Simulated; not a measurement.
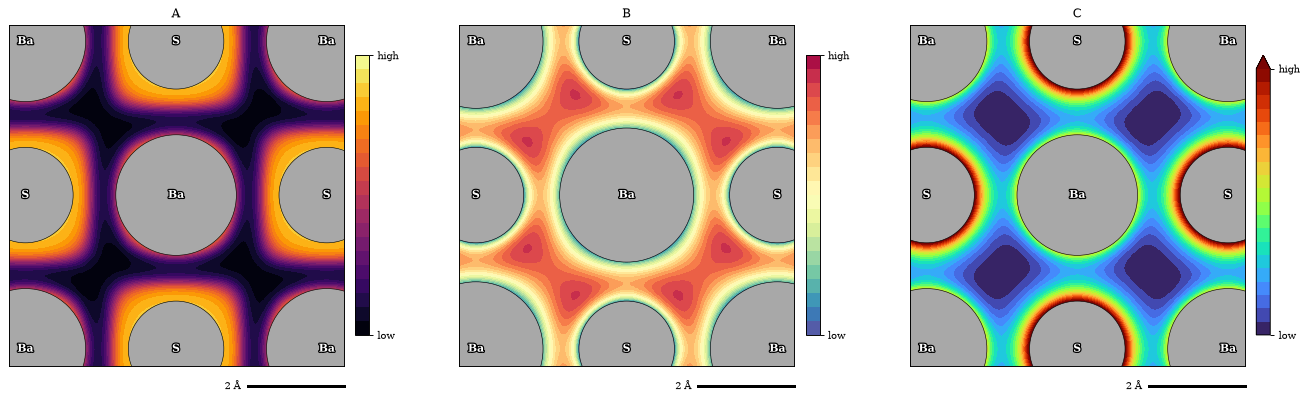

BaS: 3 fields on the (11̄0) plane of the conventional cell, with unlabelled colour scales. Grey discs cover the atomic cores.

Space group I4/mmm; started from the rocksalt prototype, which need not be the ambient phase; changed on purpose from its base cell (uniaxial z strain -2.0%).

Level of theory: DFT, HSE06, plane waves, PAW.

Match the panels to the quantities (electron localisation function, electrostatic potential energy of an electron and valence pseudo-density).

Panel A: electron localisation function. Panel B: electrostatic potential energy of an electron (low next to the atoms, rising into the space between them). Panel C: valence pseudo-density. From the grid: Ba–S (3.15 Å): ρ at the midpoint is about 0.17 e/Å³; the ELF peaks at about 0.85 in the valence shell of S, 0.9 Å from its nucleus, and drops to about 0.15 between the two atoms (an ionic contact with no shared pair). Ba–S (3.21 Å): the density is about 0.15 e/Å³ at the midpoint; the ELF peaks at about 0.85 in the valence shell of S, 0.9 Å from its nucleus, and drops to about 0.10 between the two atoms; an ionic contact with no shared pair.

The HSE06 single point behind this (2 atoms in its input) took 46 s (wall time) on 4 threads of Arm Neoverse V1, with a peak memory of 1.8 GiB. Command: `dft run input.yaml --threads 4 --pin off --max-ram 4608MiB --backend cpu --events-out ev --progress --plain --runs-dir out`. The host was shared, and the program was a development build.
